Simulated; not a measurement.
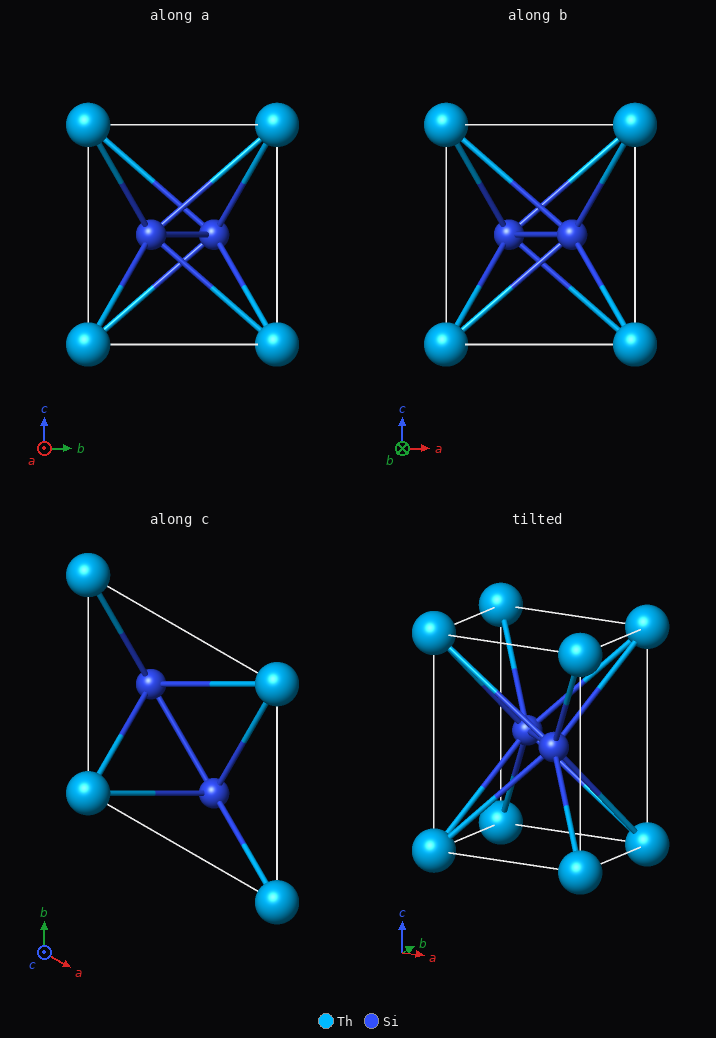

The image is a ball-and-stick drawing of a crystal, viewed along the a axis, along the b axis, along the c axis and slightly off an axis. The lines enclose the conventional unit cell; boundary atoms appear with their images.

Lattice parameters: a = 4.092 Å, b = 4.092 Å, c = 4.120 Å, α = 90.00°, β = 90.00°, γ = 120.00°.

Set out the cell and atoms as a table of Wyckoff sites.

Space group P6/mmm (No. 191).
```csv
atom,site,x,y,z
Th,1a,0.0000,0.0000,0.0000
Si,2d,0.3333,0.6667,0.5000
```

Its origin is a structure type known for this compound. Earlier steps of the study may have refined or changed the cell and positions. It went into a calculation with the program.

A run of the PBEsol phonon calculation behind this took 58 s on 4 threads of AMD EPYC 9B14 (Zen 4), with a peak memory of 2.9 GiB. The host was shared with other jobs. The program was a development build.
